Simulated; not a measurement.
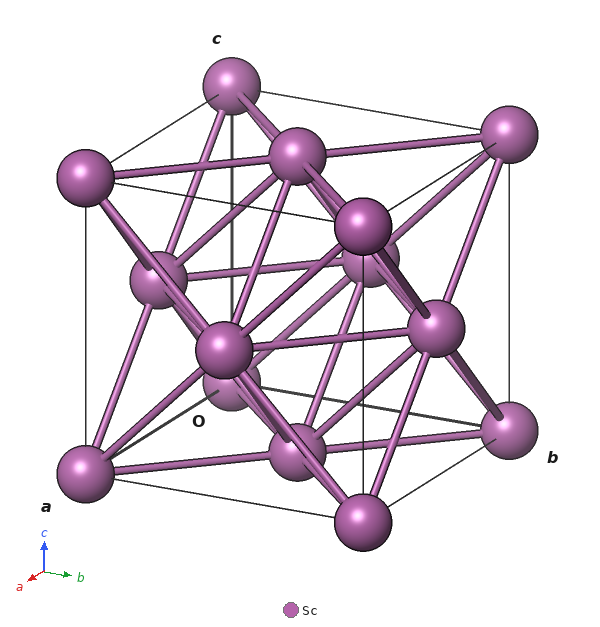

Crystal: Sc, coordinates from a relaxation with the program, DFT PBE, scalar-relativistic, plane waves, PAW; the starting structure was generated, so it need not be a known form of this composition. One unit cell is drawn above. All values are computed from the atomic coordinates in the standard setting (tolerance 0.002 Å).

```cif
data_structure
_symmetry_space_group_name_H-M 'P 1'
_symmetry_Int_Tables_number 1
_cell_length_a 4.6192
_cell_length_b 4.6192
_cell_length_c 4.6192
_cell_angle_alpha 90.000
_cell_angle_beta 90.000
_cell_angle_gamma 90.000
_cell_volume 98.56
loop_
_atom_site_label
_atom_site_type_symbol
_atom_site_fract_x
_atom_site_fract_y
_atom_site_fract_z
_atom_site_occupancy
Sc1 Sc 0.00000 0.00000 0.00000 1
Sc2 Sc 0.00000 0.50000 0.50000 1
Sc3 Sc 0.50000 0.00000 0.50000 1
Sc4 Sc 0.50000 0.50000 0.00000 1
```

**What is its point group?**

m-3m (Oh), order 48, cubic system: three fourfold axes, four threefold axes, six twofold axes, nine mirror planes, an inversion centre.

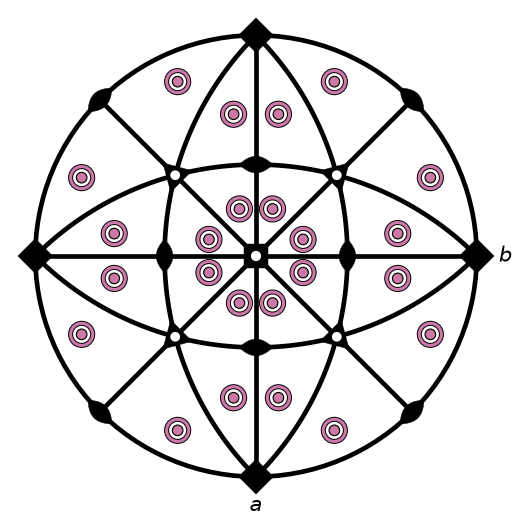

Stereographic projection: filled dots lie in the upper hemisphere, open rings in the lower; heavy lines are mirror planes (a heavy rim: a mirror in the plane of the page); lens, triangle, square and hexagon are 2-, 3-, 4- and 6-fold axes, a lens in an open square is −4, a triangle in an open hexagon −6; thin dashed diameters join the ends of axes that lie in the page; a small open circle marks inversion. The poles are one general form. The c axis points at the viewer.

**What does this class allow?**

Class m-3m is centrosymmetric, so neither piezoelectric nor pyroelectric; it is not chiral. Its Laue class is m-3m.

Timing: the PBE cell relaxation behind this needed 9.6 s on one thread (processor not recorded). The program was a development build.
